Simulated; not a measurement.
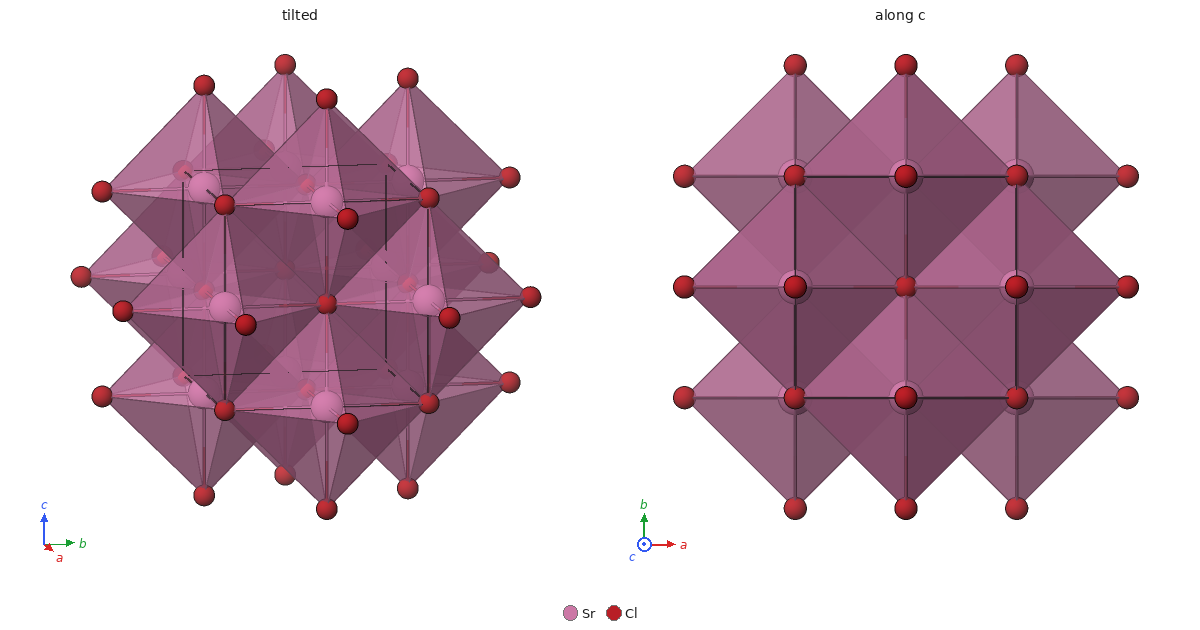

We look at a polyhedral model of the crystal slightly off an axis and along the c axis. The conventional unit cell is drawn as a box. A few atoms beyond the faces are included. Cell: a = 5.97 Å, b = 5.97 Å, c = 5.97 Å, α = 90.00°, β = 90.00°, γ = 90.00°.

Its origin is a random cell made by a generator, so it need not be a real form of the compound. Earlier steps of the study may have refined or changed the cell and positions. The program was used for an electronic-structure calculation on it.

Explain the picture.

Answer. It has the composition Sr$_{3}$Cl$_{4}$. It is primitive cubic, space group Pm-3m (No. 221). It has 7 atoms to the cell (3 Sr, 4 Cl). The polyhedra are SrCl6 octahedra; they share corners and edges. Each Sr atom is coordinated by six Cl in an octahedral arrangement at about 3.0 Å. Cl takes two kinds of site: 3c with four Sr in a square planar arrangement at about 3.0 Å; 1a with six Sr in an octahedral arrangement at about 3.0 Å. The bonds build a three-dimensional framework.

Electronic-structure method: DFT PBE, scalar-relativistic, plane waves, PAW. Parameters: E_cut = 420 eV, a 6×6×6 sampling of the Brillouin zone, Gaussian smearing of 0.1 eV, no spin polarisation.

Predict the gap.

Answer. No gap: in this calculation bands cross the Fermi level.

What net charge does each kind of atom have (Bader)?

Answer. Sr +1.33 e; Cl -1.19 to -0.94 e.

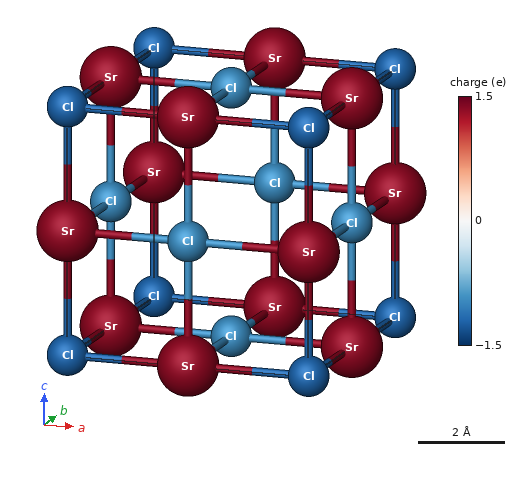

The atoms coloured by those charges. The run's cell of 7 atoms is drawn.

Do the forces and the stress vanish for this geometry?

Answer. Yes. All forces vanish to within 0.01 eV/Å. The pressure is 0.0 GPa, close to zero.

Cost: the PBE single point behind this (7 atoms in its input) took 70 s on one thread of Arm Neoverse V2, with a peak memory of 0.66 GiB. Command: `dft run input.yaml --threads 1 --pin off --max-ram 2048MiB --backend cpu --events-out ev --progress --plain --runs-dir out`. The host was shared with other jobs. The program was a development build.
